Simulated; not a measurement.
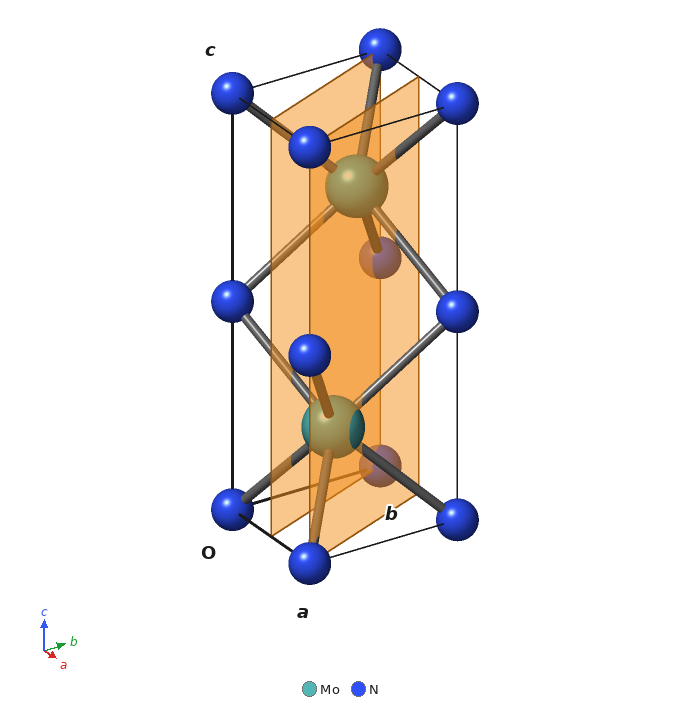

Crystal: MoN, coordinates from a relaxation with DFT PBE, scalar-relativistic, plane waves, PAW; the starting structure was generated, so it need not be a known form of this composition. Every member of one family of equally spaced planes, hx + ky + lz = a whole number, that cuts the unit cell is shaded (one member passes through the origin O, touching the cell only at an edge or corner). Geometry calculated from the standardised cell; symmetry tolerance 0.002 Å.

a = 2.921 Å, b = 2.921 Å, c = 5.496 Å, α = 90.00°, β = 90.00°, γ = 120.00°.

Index the planes.

Answer. (2 1 0), in four indices (2 1 −3 0); the opposite sign names the same planes. The member next to the origin meets the axes a at 1/2, b at 1, c never.

What is the spacing?

Answer. d = 0.956 Å.

Which atoms of the cell lie in these planes (within 0.03 Å)?

Answer. all 2 N.

The space group is P6₃/mmc, No. 194. How many reflections hkl are equivalent to this one (itself included), and does it occur?

Answer. 12 reflections are equivalent in the Laue class 6/mmm. The space group allows the reflection.

The PBE cell relaxation behind this (4 atoms in its input) needed 22 s on 2 threads of Intel Xeon 6975P-C (Granite Rapids), with a peak memory of 0.46 GiB. The command was `dft run input.yaml --threads 2 --pin off --max-ram 4096MiB --backend cpu --events-out ev --progress --plain --runs-dir out`. The host was shared, so the time is rough. The program was a development build.
